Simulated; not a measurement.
## Geometry relaxation of NbN (part 1 of 2)

System: NbN (Fm-3m, 2 atoms in the cell).
Method: DFT, r2SCAN, PAW with the program's default frozen-core files, scalar-relativistic, no spin polarisation.

The structure was built on a prototype by a generator; it need not be a known phase. It belongs to a series of runs on one base structure; here: cell relaxed at zero pressure.

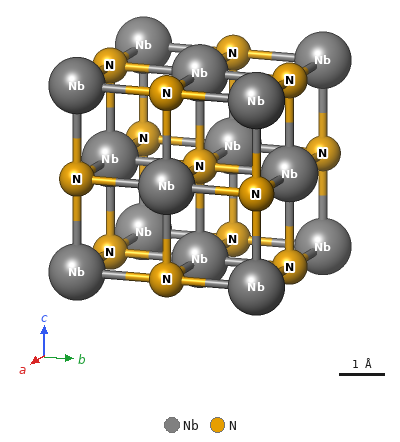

*The input geometry (ball-and-stick view of the cell 4 times as large as that of the calculation, set on its symmetry axes, seen slightly off an axis).*

Near neighbours in the crystal (not all of them lie inside the picture): Nb has 6 N at 2.15 Å; N has 6 Nb at 2.15 Å.

### Key numbers

| quantity | value |
| --- | --- |
| outcome | converged |
| space group (tolerance 0.01 Å) | Fm-3m (225) |
| electrons treated | 18 |
| free energy | −4950.6651 eV |
| Fermi energy | 20.437 eV |
| pressure | 0.00 GPa |
| final volume | 21.46 Å³ |
| largest force (length of the vector) at the end | under 0.001 eV/Å |
| final cell | a = 3.119 Å, b = 3.119 Å, c = 3.119 Å, α = 60.00°, β = 60.00°, γ = 60.00° |
| hardware | 1 thread of Arm Neoverse V1, 112 GiB of memory available, shared host |
| wall time | 37 s |
| peak memory | 0.42 GiB |

### Input
```yaml
crystal:
  lattice:
    - [0.0, 2.15443469, 2.15443469]
    - [2.15443469, 0.0, 2.15443469]
    - [2.15443469, 2.15443469, 0.0]
  atoms:
    - { symbol: Nb, position: [0.0, 0.0, 0.0] }
    - { symbol: "N", position: [0.5, 0.5, 0.5] }
kpoints:
  mp_grid: { grid: [17, 17, 17] }
scf:
  occupations: { method: fermi_dirac, width: 0.08 }
hamiltonian:
  xc: r2scan
  pseudopotentials: { kind: paw }
output:
  forces: true
  stress: true
  write_density: true
  write_potential: true
  elf: true
  volumetric_format: npy
relax:
  f_tol: 0.005
  max_steps: 40
  cell: {}
```

Launched with:
```bash
dft run input.yaml --threads 1 --pin off --max-ram 2048MiB --backend cpu --events-out ev --progress --plain --runs-dir out
```

### The program's output
```
Engine: dft, aarch64-unknown-linux-gnu
Pseudopotentials: kind: paw
Pseudopotential: Nb, paw, valence charge 13, recommended cutoff 500 eV (meta_gga), Nb.paw
Pseudopotential: N, paw, valence charge 5, recommended cutoff 500 eV (meta_gga), N.paw
Functional definition: r2SCAN
  parameter k0 = 0.174
  parameter k1 = 0.065
  parameter a1 = 4.9479
  exchange = r2scan_x(k0 = k0, k1 = k1, a1 = a1)
  correlation = r2scan_c
Crystal: 2 atoms, lattice volume = 20.000 Å³
Basis set: ecut = 500 eV, 531 PW (Γ), exchange–correlation on 96×96×96 points (64 copies of the dense FFT grid, shifted against one another)
Bands: 13, of which v1, the nominal top of the filled ones, is band 9 counted from 1 (8 counted from 0)
Symmetry: 48 space group operations
Space group: Fm-3m (ITA 225), of the structure as read, at distance tolerance 2.7e-5 Å
k-points: 165 of 4913
Non-local potential: Nb, projectors of the file, l = 0: 3, l = 1: 2, l = 2: 2, l = 3: 1
Non-local potential: N, projectors of the file, l = 0: 2, l = 1: 2, l = 2: 1
PAW form: soft (Blöchl's): semilocal exchange-correlation on the pseudo side does not see the compensation charge
PAW frozen core: Nb, regenerated for the run's functional (the file was generated under x = pbe(κ = 0.804, μ = 0.2195149727645171), c = pbe(β = 0.06672455060314922))
PAW frozen core: N, regenerated for the run's functional (the file was generated under x = pbe(κ = 0.804, μ = 0.2195149727645171), c = pbe(β = 0.06672455060314922))
PAW one-centre angular grid: Nb, 590 points (default); XC on 160 Gauss nodes
PAW one-centre angular grid: N, 302 points (default); XC on 160 Gauss nodes
Initial density: superposition of atomic densities (neutral atoms: chi_scale 0, normalization atom), corrected by the library's trained network
Initial wavefunctions: pseudopotential atomic-orbital guess
Functional: x = r2scan, c = r2scan; τ floored in thin density (d = 2e-4 eV/Å³)
SCF iter   1: F=—  HF=-4950.517786 eV  |F-HF|=—  |Δ(HF+E_count)|=         —  Δρ=1.36e-2  dr2=3.72e-2  dr2_τ=1.65e-1  ethr=1.77e-3  ⟨swp⟩=5.2  Hψ=26713  notcnv=0  defer=3
automatic band count: the SCF goes on with 17 bands, as 13 were too few: the levels above may hold too much charge
preconditioner: auto → none  [metal: Δε(μ)=0.011 eV  Ē_g=16.666 eV  σ=0.080 eV  W_gap=0.04  n_scr=8 (ndim 8)  ℏωp=26.3 eV  f_vac=0.000  D(μ)=0.79/eV (n_scr^D=8)  sad-step TF]
SCF iter   2: F=—  HF=-4950.550901 eV  |F-HF|=—  |Δ(HF+E_count)|=   3.31e-2  Δρ=7.05e-3  dr2=6.31e-3  dr2_τ=7.87e-4  ethr=2.06e-4  ⟨swp⟩=2.0  Hψ=5990  notcnv=0  defer=280
SCF iter   3: F=—  HF=-4950.550841 eV  |F-HF|=—  |Δ(HF+E_count)|=   6.04e-5  Δρ=1.46e-3  dr2=1.31e-4  dr2_τ=2.53e-5  ethr=3.51e-5  ⟨swp⟩=2.5  Hψ=3585  notcnv=0  defer=280
SCF iter   4: F=—  HF=-4950.550938 eV  |F-HF|=—  |Δ(HF+E_count)|=   9.72e-5  Δρ=4.17e-4  dr2=3.08e-5  dr2_τ=1.75e-6  ethr=7.27e-7  ⟨swp⟩=2.2  Hψ=3579  notcnv=0  defer=280
SCF iter   5: F=—  HF=-4950.550942 eV  |F-HF|=—  |Δ(HF+E_count)|=   3.75e-6  Δρ=1.16e-4  dr2=1.55e-6  dr2_τ=1.11e-7  ethr=1.71e-7  ⟨swp⟩=2.2  Hψ=3335  notcnv=0  defer=280
SCF iter   6: F=-4950.550944 eV  HF=-4950.550944 eV  |F-HF|=5.07e-8  |Δ(HF+E_count)|=   2.07e-6  Δρ=1.97e-5  dr2=4.56e-8  dr2_τ=3.15e-9  ethr=5.56e-10  ⟨swp⟩=6.0  Hψ=14683  notcnv=0
SCF 1 converged in 6 iterations: F = -4950.550944 eV  dr2 = 4.56e-8
  greatest PAW one-centre occupation: 1.000 electrons in one spin orbital (limit 2), on the Nb atom at site 0 (counted from 0), in its partial waves of l = 0
relax step   1: F+E_penalty+E_count = -4950.55094405 eV  Δ(F+E_penalty+E_count) = +0.000e0 eV  max|allowed force component| = 6.541e-30 eV/Å  Δτ_max = 0.0000 Å  P = +26.596 GPa  Ω = 20.000 Å³  (6 SCF iters, dr2 threshold 1.00e-7 eV, accepted)
Crystal: 2 atoms, lattice volume = 21.818 Å³
Basis set: ecut = 500 eV, 537 PW (Γ), exchange–correlation on 96×96×96 points (64 copies of the dense FFT grid, shifted against one another)
Bands: 17, of which v1, the nominal top of the filled ones, is band 9 counted from 1 (8 counted from 0)
Initial density: handed on by an earlier stage of this run
Initial wavefunctions: those handed on with the density
iter 1 solved again at ethr=2.56e-4 eV; its pass at ethr=3.10e-3 eV (dr2=4.60e-2 eV) is discarded
SCF iter   1: F=—  HF=-4950.479221 eV  |F-HF|=—  |Δ(HF+E_count)|=         —  Δρ=1.38e-2  dr2=4.61e-2  dr2_τ=1.57e-1  ethr=2.56e-4  ⟨swp⟩=1.2  Hψ=18668  notcnv=0
preconditioner: auto → none  [metal: Δε(μ)=0.022 eV  Ē_g=15.377 eV  σ=0.080 eV  W_gap=0.07  n_scr=8 (ndim 8)  ℏωp=25.1 eV  f_vac=0.000  D(μ)=0.92/eV (n_scr^D=8)]
SCF iter   2: F=—  HF=-4950.660545 eV  |F-HF|=—  |Δ(HF+E_count)|=   1.81e-1  Δρ=7.87e-3  dr2=1.34e-2  dr2_τ=4.97e-3  ethr=2.56e-4  ⟨swp⟩=2.2  Hψ=5347  notcnv=0
SCF iter   3: F=—  HF=-4950.657942 eV  |F-HF|=—  |Δ(HF+E_count)|=   2.60e-3  Δρ=3.09e-3  dr2=1.71e-3  dr2_τ=1.53e-4  ethr=7.43e-5  ⟨swp⟩=2.5  Hψ=4161  notcnv=0
SCF iter   4: F=—  HF=-4950.658551 eV  |F-HF|=—  |Δ(HF+E_count)|=   6.09e-4  Δρ=2.93e-3  dr2=1.93e-3  dr2_τ=1.64e-4  ethr=9.52e-6  ⟨swp⟩=2.9  Hψ=4664  notcnv=0  defer=2
SCF iter   5: F=—  HF=-4950.658159 eV  |F-HF|=—  |Δ(HF+E_count)|=   3.92e-4  Δρ=1.34e-3  dr2=4.25e-4  dr2_τ=6.16e-6  ethr=9.52e-6  ⟨swp⟩=1.0  Hψ=2769  notcnv=0  defer=2
SCF iter   6: F=—  HF=-4950.658079 eV  |F-HF|=—  |Δ(HF+E_count)|=   8.00e-5  Δρ=4.21e-4  dr2=4.09e-5  dr2_τ=7.02e-7  ethr=2.36e-6  ⟨swp⟩=1.0  Hψ=2714  notcnv=0  defer=2
SCF iter   7: F=—  HF=-4950.658072 eV  |F-HF|=—  |Δ(HF+E_count)|=   6.70e-6  Δρ=7.63e-5  dr2=1.35e-6  dr2_τ=2.79e-8  ethr=2.27e-7  ⟨swp⟩=1.8  Hψ=3289  notcnv=0  defer=2
SCF iter   8: F=-4950.658072 eV  HF=-4950.658072 eV  |F-HF|=3.91e-8  |Δ(HF+E_count)|=   2.59e-7  Δρ=1.62e-5  dr2=5.69e-8  dr2_τ=2.64e-9  ethr=1.11e-9  ⟨swp⟩=6.2  Hψ=13711  notcnv=0
SCF 2 converged in 8 iterations: F = -4950.658072 eV  dr2 = 5.69e-8
relax step   2: F+E_penalty+E_count = -4950.65807197 eV  Δ(F+E_penalty+E_count) = -1.071e-1 eV  max|allowed force component| = 3.533e-30 eV/Å  Δτ_max = 0.0000 Å  P = -5.089 GPa  Ω = 21.818 Å³  energy of the carried Pulay correction = -1.345e-3 eV  (8 SCF iters, dr2 threshold 2.00e-7 eV, accepted)
Crystal: 2 atoms, lattice volume = 21.504 Å³
iter 1 solved again at ethr=6.23e-6 eV; its pass at ethr=3.10e-3 eV (dr2=1.12e-3 eV) is discarded
SCF iter   1: F=—  HF=-4950.658103 eV  |F-HF|=—  |Δ(HF+E_count)|=         —  Δρ=2.11e-3  dr2=1.03e-3  dr2_τ=3.97e-3  ethr=6.23e-6  ⟨swp⟩=2.0  Hψ=15517  notcnv=0
preconditioner: auto → none  [metal: Δε(μ)=0.018 eV  Ē_g=15.710 eV  σ=0.080 eV  W_gap=0.06  n_scr=8 (ndim 8)  ℏωp=25.3 eV  f_vac=0.000  D(μ)=0.89/eV (n_scr^D=8)]
SCF iter   2: F=—  HF=-4950.663954 eV  |F-HF|=—  |Δ(HF+E_count)|=   5.85e-3  Δρ=1.16e-3  dr2=2.66e-4  dr2_τ=1.03e-4  ethr=5.73e-6  ⟨swp⟩=2.0  Hψ=4135  notcnv=0
SCF iter   3: F=—  HF=-4950.663912 eV  |F-HF|=—  |Δ(HF+E_count)|=   4.14e-5  Δρ=4.85e-4  dr2=4.14e-5  dr2_τ=3.71e-6  ethr=1.48e-6  ⟨swp⟩=2.2  Hψ=3631  notcnv=0
SCF iter   4: F=—  HF=-4950.663929 eV  |F-HF|=—  |Δ(HF+E_count)|=   1.70e-5  Δρ=4.73e-4  dr2=5.24e-5  dr2_τ=4.39e-6  ethr=2.30e-7  ⟨swp⟩=3.0  Hψ=4536  notcnv=0
SCF iter   5: F=—  HF=-4950.663921 eV  |F-HF|=—  |Δ(HF+E_count)|=   8.82e-6  Δρ=2.37e-4  dr2=1.36e-5  dr2_τ=1.67e-7  ethr=2.30e-7  ⟨swp⟩=1.0  Hψ=2805  notcnv=0
SCF iter   6: F=—  HF=-4950.663918 eV  |F-HF|=—  |Δ(HF+E_count)|=   2.30e-6  Δρ=7.89e-5  dr2=1.49e-6  dr2_τ=2.33e-8  ethr=7.58e-8  ⟨swp⟩=1.0  Hψ=2805  notcnv=0
SCF iter   7: F=-4950.663918 eV  HF=-4950.663918 eV  |F-HF|=3.01e-8  |Δ(HF+E_count)|=   2.73e-7  Δρ=1.40e-5  dr2=4.63e-8  dr2_τ=8.74e-10  ethr=1.11e-9  ⟨swp⟩=6.1  Hψ=13729  notcnv=0
SCF 3 converged in 7 iterations: F = -4950.663918 eV  dr2 = 4.63e-8
relax step   3: F+E_penalty+E_count = -4950.66391796 eV  Δ(F+E_penalty+E_count) = -5.846e-3 eV  max|allowed force component| = 1.525e-29 eV/Å  Δτ_max = 0.0000 Å  P = -0.591 GPa  Ω = 21.504 Å³  energy of the carried Pulay correction = -1.121e-3 eV  (7 SCF iters, dr2 threshold 2.00e-7 eV, accepted)
Crystal: 2 atoms, lattice volume = 21.465 Å³
iter 1 solved again at ethr=9.11e-8 eV; its pass at ethr=3.10e-3 eV (dr2=1.64e-5 eV) is discarded
SCF iter   1: F=—  HF=-4950.663928 eV  |F-HF|=—  |Δ(HF+E_count)|=         —  Δρ=2.56e-4  dr2=1.51e-5  dr2_τ=6.38e-5  ethr=9.11e-8  ⟨swp⟩=2.0  Hψ=15073  notcnv=0
preconditioner: auto → none  [metal: Δε(μ)=0.020 eV  Ē_g=15.713 eV  σ=0.080 eV  W_gap=0.06  n_scr=8 (ndim 8)  ℏωp=25.3 eV  f_vac=0.000  D(μ)=0.89/eV (n_scr^D=8)]
SCF iter   2: F=—  HF=-4950.664020 eV  |F-HF|=—  |Δ(HF+E_count)|=   9.17e-5  Δρ=1.37e-4  dr2=3.68e-6  dr2_τ=1.48e-6  ethr=8.37e-8  ⟨swp⟩=2.0  Hψ=4148  notcnv=0
SCF iter   3: F=—  HF=-4950.664019 eV  |F-HF|=—  |Δ(HF+E_count)|=   5.63e-7  Δρ=5.92e-5  dr2=6.11e-7  dr2_τ=5.39e-8  ethr=2.04e-8  ⟨swp⟩=2.3  Hψ=3680  notcnv=0
SCF iter   4: F=—  HF=-4950.664019 eV  |F-HF|=—  |Δ(HF+E_count)|=   2.78e-7  Δρ=6.03e-5  dr2=8.44e-7  dr2_τ=7.04e-8  ethr=1.11e-9  ⟨swp⟩=8.0  Hψ=12738  notcnv=0
SCF iter   5: F=—  HF=-4950.664019 eV  |F-HF|=—  |Δ(HF+E_count)|=   1.42e-7  Δρ=3.05e-5  dr2=2.25e-7  dr2_τ=2.81e-9  ethr=3.40e-9  ⟨swp⟩=1.0  Hψ=2805  notcnv=0
SCF iter   6: F=-4950.664019 eV  HF=-4950.664019 eV  |F-HF|=2.18e-8  |Δ(HF+E_count)|=   3.82e-8  Δρ=1.15e-5  dr2=3.08e-8  dr2_τ=5.98e-10  ethr=1.11e-9  ⟨swp⟩=7.0  Hψ=11111  notcnv=0
SCF 4 converged in 6 iterations: F = -4950.664019 eV  dr2 = 3.08e-8
relax step   4: F+E_penalty+E_count = -4950.66401916 eV  Δ(F+E_penalty+E_count) = -1.012e-4 eV  max|allowed force component| = 4.306e-30 eV/Å  Δτ_max = 0.0000 Å  P = -0.002 GPa  Ω = 21.465 Å³  energy of the carried Pulay correction = -1.093e-3 eV  (6 SCF iters, dr2 threshold 2.00e-7 eV, accepted)
Initial wavefunctions: pseudopotential atomic-orbital guess (no wavefunctions were taken with the density)
iter 1 solved again at ethr=9.09e-9 eV; its pass at ethr=3.10e-3 eV (dr2=1.64e-6 eV) is discarded
SCF iter   1: F=—  HF=-4950.665108 eV  |F-HF|=—  |Δ(HF+E_count)|=         —  Δρ=2.58e-4  dr2=1.49e-6  dr2_τ=1.28e-5  ethr=9.09e-9  ⟨swp⟩=3.2  Hψ=22454  notcnv=0
preconditioner: auto → none  [metal: Δε(μ)=0.020 eV  Ē_g=15.710 eV  σ=0.080 eV  W_gap=0.06  n_scr=8 (ndim 8)  ℏωp=25.3 eV  f_vac=0.000  D(μ)=0.89/eV (n_scr^D=8)]
SCF iter   2: F=—  HF=-4950.665114 eV  |F-HF|=—  |Δ(HF+E_count)|=   6.24e-6  Δρ=1.28e-4  dr2=3.90e-7  dr2_τ=5.82e-7  ethr=8.29e-9  ⟨swp⟩=3.0  Hψ=4512  notcnv=0
SCF iter   3: F=—  HF=-4950.665116 eV  |F-HF|=—  |Δ(HF+E_count)|=   2.29e-6  Δρ=4.74e-5  dr2=5.06e-7  dr2_τ=7.52e-8  ethr=2.16e-9  ⟨swp⟩=2.9  Hψ=4291  notcnv=0
SCF iter   4: F=—  HF=-4950.665116 eV  |F-HF|=—  |Δ(HF+E_count)|=   8.92e-8  Δρ=6.09e-6  dr2=1.23e-9  dr2_τ=1.19e-9  ethr=2.16e-9  ⟨swp⟩=2.1  Hψ=3510  notcnv=0
SCF iter   5: F=—  HF=-4950.665116 eV  |F-HF|=—  |Δ(HF+E_count)|=   4.83e-9  Δρ=1.55e-6  dr2=1.48e-10  dr2_τ=7.08e-11  ethr=6.83e-12  ⟨swp⟩=2.0  Hψ=4144  notcnv=0
SCF iter   6: F=-4950.665116 eV  HF=-4950.665116 eV  |F-HF|=1.82e-12  |Δ(HF+E_count)|=  1.43e-10  Δρ=1.57e-7  dr2=4.43e-12  dr2_τ=4.11e-13  ethr=1.00e-12  ⟨swp⟩=5.6  Hψ=9539  notcnv=0
SCF 5 converged in 6 iterations: F = -4950.665116 eV  dr2 = 4.43e-12
relax step   5: F+E_penalty+E_count = -4950.66511613 eV  Δ(F+E_penalty+E_count) = -1.097e-3 eV  max|allowed force component| = 5.292e-30 eV/Å  Δτ_max = 0.0000 Å  P = +0.003 GPa  Ω = 21.465 Å³  stress off target by 3.04e-3 GPa  SCF on the basis re-selected at this cell (its energy is not comparable with the rows above)  (6 SCF iters)
```

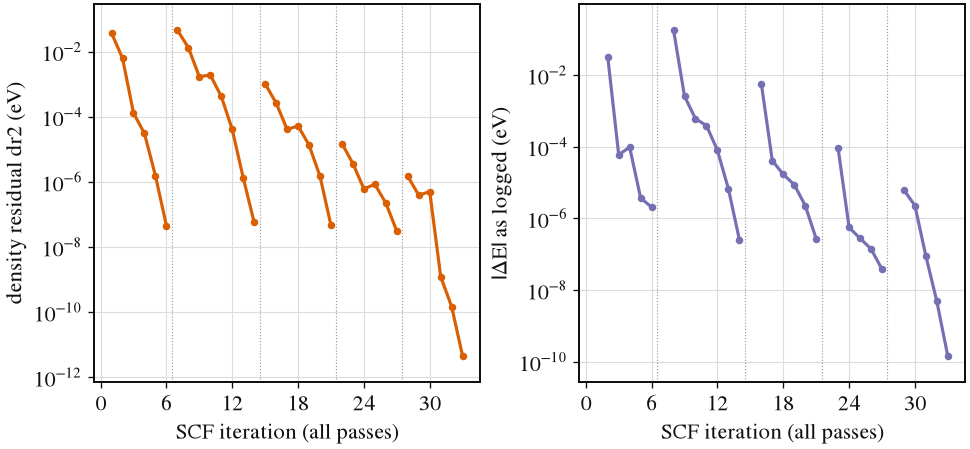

*Convergence of the self-consistent field: density residual dr2 and size of the energy change against the SCF iteration. The dotted lines part the SCF passes of the relaxation: geometry steps, rejected trials and re-solves on a re-selected basis.*

The 5 passes take 6 to 8 iterations each, 33 in all.
